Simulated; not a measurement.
# Calculations on Be16H

## 1. Relaxation

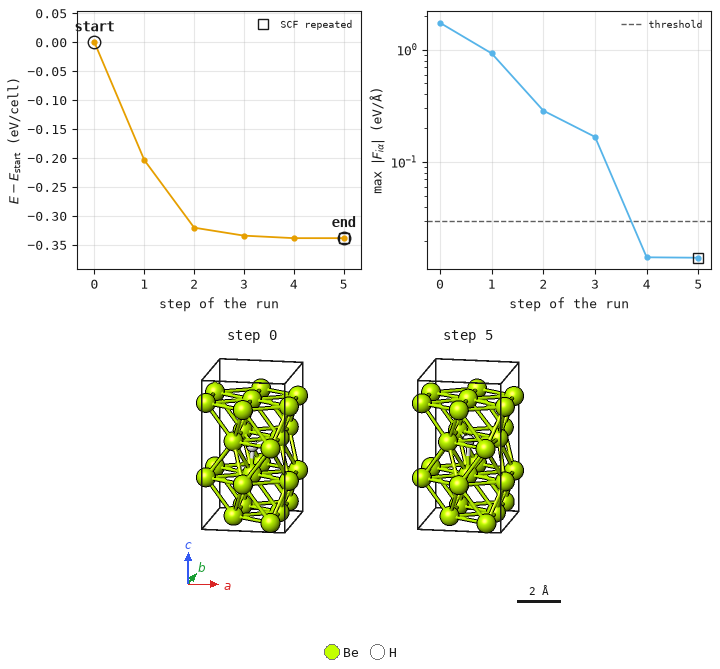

First and last geometry of a relaxation of a defect cell of composition Be$_{16}$H, with the history of the run. The picture is a ball-and-stick view of the cell of the calculation, reduced to other axes (origin shifted), seen slightly off an axis. Lengths and directions refer to the drawn axes.

It is an interstitial H in hcp Be. The run was meant to prepare an end point of a later path (interstitial hop) calculation, from a guessed geometry; whether the relaxed structure still is that end point isn't judged here.

Level of theory: DFT PBEsol, scalar-relativistic, plane waves, PAW. (plane-wave cutoff 420 eV; k-point mesh 4 × 4 × 3; occupations fermi dirac; smearing width 0.15 eV; no spin polarisation; atoms relaxed in a fixed cell; force threshold 0.03 eV/Å; at most 60 steps)

**What do the curves and the structures tell?**

It converged. The largest move is that of the H atom, 0.26 Å along +c. Largest moves by element: H 0.26 Å, Be 0.14 Å. The cell stays as it was. Among the contacts that change: Be–H 1.339 → 1.633 Å, Be–Be 2.290 → 2.507 Å, Be–Be 2.290 → 2.087 Å, Be–Be 2.229 → 2.342 Å. Bond angles that change, for instance: Be–H–Be 109.6° → 97.4°, Be–H–Be 109.6° → 97.5°, Be–H–Be 107.8° → 97.4°. After 4 accepted moves (5 points after the start) the energy has fallen by 0.338 eV per cell of the calculation. Largest force component: 1.7 eV/Å at the start, 0.014 eV/Å at the end. 1 step only repeated the SCF at the same geometry. The run took 24 s on 1 thread of Intel(R) Xeon(R) Platinum 8488C (Sapphire Rapids), on a shared host, peak memory 0.44 GiB.

```json
{"step": "0", "E − E(0), meV/atom": "0.00", "largest force component, eV/Å": "1.7315", "note": ""}
{"step": "1", "E − E(0), meV/atom": "-11.96", "largest force component, eV/Å": "0.9251", "note": ""}
{"step": "2", "E − E(0), meV/atom": "-18.82", "largest force component, eV/Å": "0.2863", "note": ""}
{"step": "3", "E − E(0), meV/atom": "-19.63", "largest force component, eV/Å": "0.1673", "note": ""}
{"step": "4", "E − E(0), meV/atom": "-19.89", "largest force component, eV/Å": "0.0142", "note": ""}
{"step": "5", "E − E(0), meV/atom": "-19.89", "largest force component, eV/Å": "0.0141", "note": "same geometry, SCF repeated"}
```

Limits of the set-up: the k-point mesh may be coarse for a cell with partly filled bands; the periodic images lie only 4.0 Å apart, so the values are limited by the cell's size.

## 2. Relaxation

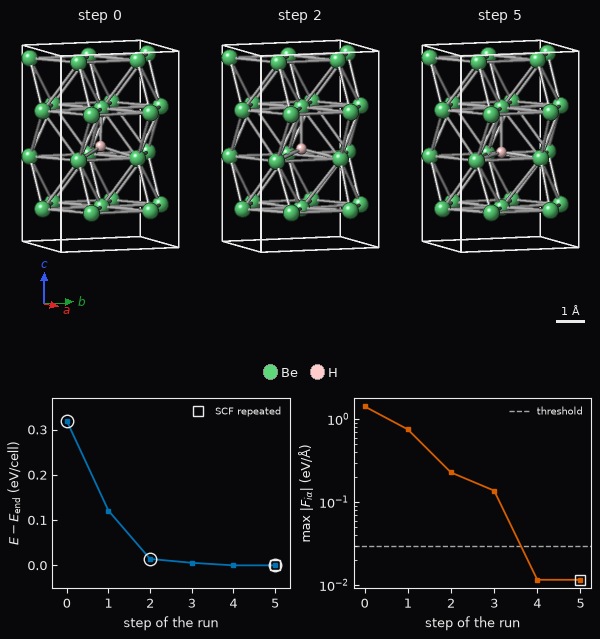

Frames of a relaxation of a defect cell of composition Be₁₆H, marked on the history of the run. A ball-and-stick model of the cell of the calculation, reduced to other axes (origin shifted), seen slightly off an axis. Lengths and directions refer to the drawn axes.

It is an interstitial H in hcp Be. The run was meant to prepare an end point of a later path (interstitial hop) calculation, from a guessed geometry; whether the relaxed structure still is that end point isn't judged here.

The calculation used DFT PBEsol, scalar-relativistic, plane waves, PAW.

The input:
```yaml
crystal:
  lattice:
    - [-2.29, -3.966396, 0.0]
    - [3.435, -1.983198, 0.0]
    - [0.0, 0.0, 7.17686]
  atoms:
    - { symbol: Be, position: [0.75000007, 0.50000004, 0.0] }
    - { symbol: Be, position: [0.50000004, 0.33333336, 0.25] }
    - { symbol: Be, position: [0.75000007, 0.50000004, 0.5] }
    - { symbol: Be, position: [0.50000004, 0.33333336, 0.75] }
    - { symbol: Be, position: [0.50000003, 2.0e-08, 0.0] }
    - { symbol: Be, position: [0.25000004, 0.83333336, 0.25] }
    - { symbol: Be, position: [0.50000003, 2.0e-08, 0.5] }
    - { symbol: Be, position: [0.25000004, 0.83333336, 0.75] }
    - { symbol: Be, position: [0.25000003, 0.50000002, 0.0] }
    - { symbol: Be, position: [1.0e-08, 0.33333334, 0.25] }
    - { symbol: Be, position: [0.25000003, 0.50000002, 0.5] }
    - { symbol: Be, position: [1.0e-08, 0.33333334, 0.75] }
    - { symbol: Be, position: [0.0, 0.0, 0.0] }
    - { symbol: Be, position: [0.75000008, 0.83333338, 0.25] }
    - { symbol: Be, position: [0.0, 0.0, 0.5] }
    - { symbol: Be, position: [0.75000008, 0.83333338, 0.75] }
    - { symbol: H, position: [0.75746555, 0.50346569, 0.69167214] }
basis:
  ecutwfc: 420.0
kpoints:
  mp_grid: { grid: [4, 4, 3] }
hamiltonian:
  xc: pbesol
scf:
  occupations: { method: fermi_dirac, width: 0.15 }
  lower_state_search: "off"
relax:
  f_tol: 0.03
  max_steps: 60
  adjacent_minimum: "off"
```

Run as
```bash
dft run input.yaml --threads 1 --pin off --max-ram 3072MiB --backend cpu --events-out ev --progress --plain --runs-dir out
```

What happens along the run?

Answer. The largest move is that of H17, 0.22 Å along [0 1 −3]. By element the largest moves are H 0.22 Å, Be 0.14 Å. The cell doesn't change. Near-neighbour distances that change, for instance: Be3–H17 1.376 → 1.629 Å, Be12–Be16 2.290 → 2.506 Å, Be4–Be12 2.290 → 2.493 Å, Be4–Be12 (another image) 2.290 → 2.087 Å. Bond angles that change, for instance: Be3–H17–Be12 108.8° → 97.5°, Be3–H17–Be16 108.3° → 97.6°, Be4–H17–Be16 110.0° → 118.6°. After 4 accepted moves (5 points after the start) the energy has fallen by 0.319 eV per cell of the calculation. Largest force component: 1.4 eV/Å at the start, 0.012 eV/Å at the end. 1 step only repeated the SCF at the same geometry. From step 0 to 2: Be16 moves most (0.11 Å), energy −0.305 eV per cell of the calculation. From step 2 to 5: H17 moves most (0.13 Å), energy −14.2 meV per cell of the calculation.

```json
{"step": "0", "E − E(0), meV/atom": "0.00", "largest force component, eV/Å": "1.4251", "note": ""}
{"step": "1", "E − E(0), meV/atom": "-11.66", "largest force component, eV/Å": "0.7540", "note": ""}
{"step": "2", "E − E(0), meV/atom": "-17.95", "largest force component, eV/Å": "0.2282", "note": ""}
{"step": "3", "E − E(0), meV/atom": "-18.45", "largest force component, eV/Å": "0.1378", "note": ""}
{"step": "4", "E − E(0), meV/atom": "-18.79", "largest force component, eV/Å": "0.0116", "note": ""}
{"step": "5", "E − E(0), meV/atom": "-18.79", "largest force component, eV/Å": "0.0116", "note": "same geometry, SCF repeated"}
```

Limits of the set-up: the k-point mesh may be coarse for a cell with partly filled bands; the periodic images lie only 4.0 Å apart, so the values are limited by the cell's size.

## 3. Path

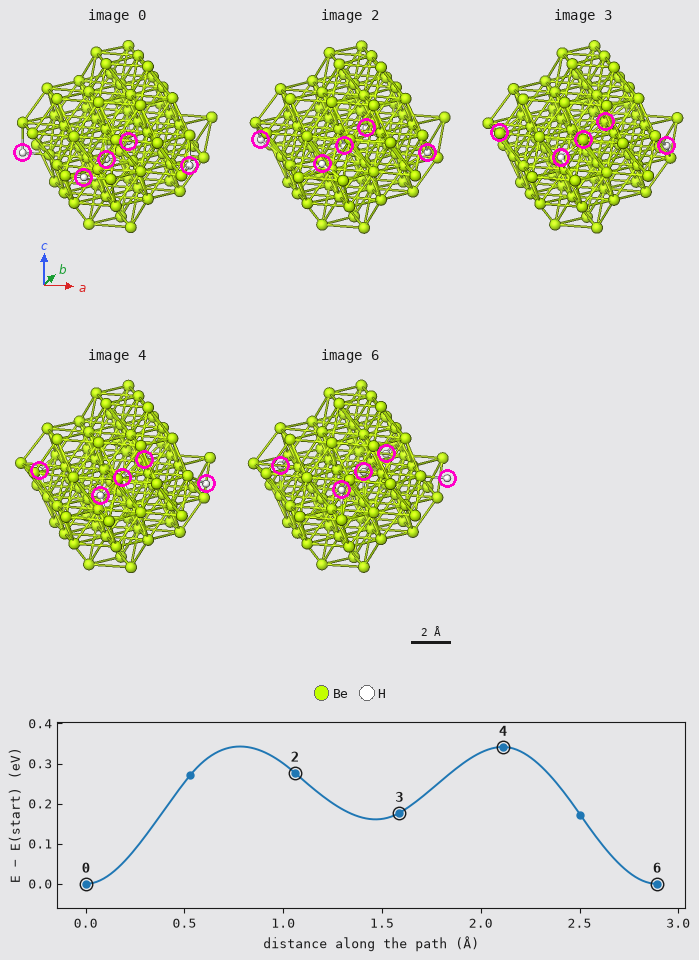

A nudged-elastic-band calculation for Be with an interstitial H (17 atoms in the cell). Images are numbered from 0 (start) to 6 (end). A ball-and-stick model of the atoms within 5.2 Å of the middle of the path, seen slightly off an axis. The moving atom is ringed, with any periodic copies. Bonds to atoms that aren't drawn are left out.

These are results of DFT PBEsol, scalar-relativistic, plane waves, PAW, not measurements. Settings: plane-wave cutoff 420 eV; k-point mesh 4 × 4 × 3; Fermi-Dirac smearing 0.15 eV; 5 movable images; climbing image; force threshold 0.05 eV/Å; iteration limit 58; spring constant 10.0 eV/Å²; starting path by straight interpolation.

Read off the barrier and say what moves.

The path has more than one stage, and so few images may leave a stage unresolved. The H atom travels furthest, 1.93 Å from end to end, along [3 2 2], on a path that bends up to 0.94 Å away from the straight line. At the highest image its nearest neighbour (Be) is 1.42 Å away, against 1.46 Å at the start, and the surrounding atoms stand up to 0.11 Å off the mean of their end positions. The barrier is about 0.34 eV in both directions, with image 4 at the top; the ends have the same energy. The profile has 2 maxima (images 2, 4) with a dip at image 3 (+0.18 eV), so the process runs in steps. The band converged in 17 iterations. The climbing image converged on the top of the path. A check of its curvatures didn't confirm a first-order saddle.

Limits of the set-up: the k-point mesh may be coarse for a cell with partly filled bands; the periodic images lie only 4.0 Å apart, so the values are limited by the cell's size.
